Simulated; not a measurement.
System Rb (space group P6_3/mmc, No. 194); source of the atomic positions: the geometry relaxed with DFT PBE, scalar-relativistic, plane waves, PAW; the starting structure was generated, so it need not be a known form of this composition.

```
Rb
1.0
     5.07273    0.00000    0.00000
    -2.53637    4.39311    0.00000
     0.00000    0.00000    8.19318
Rb
2
Cartesian
  0.0000 2.9287 6.1449
  2.5364 1.4644 2.0483
```

Bonds are taken as Rb–Rb below 5.5 Å. Atoms with one bond or none are removed and atoms with two bonds are replaced by edges, until no such atom is left.

Derive the underlying net.

The result is a uninodal 12-connected, three-periodic net: Rb is a 12-connected node. It is the hcp net, known from hexagonal close packing. It is a single net, without interpenetration.

```csv
node,links,point symbol,coordination sequence
Rb,12,3²⁴·4³³·5⁹,12 44 96 170 264 380 516 674
```

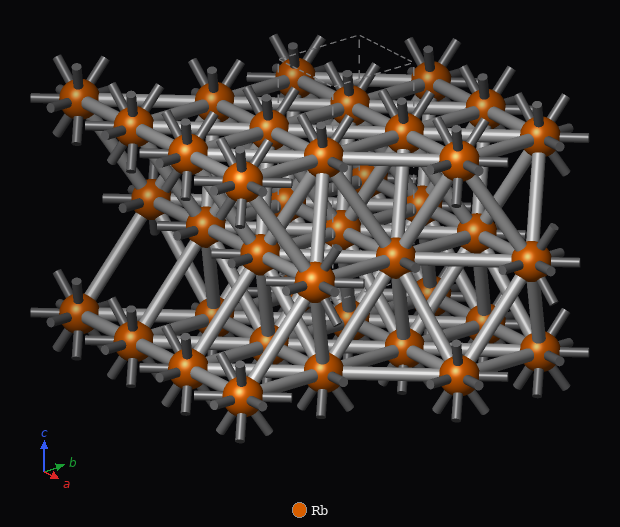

Nodes are coloured by topological kind. Edges to nodes outside the piece are drawn as stubs.

The PBE cell relaxation behind this (2 atoms in its input) took 25 s (wall time) on 2 threads (processor not recorded). The program was a development build.
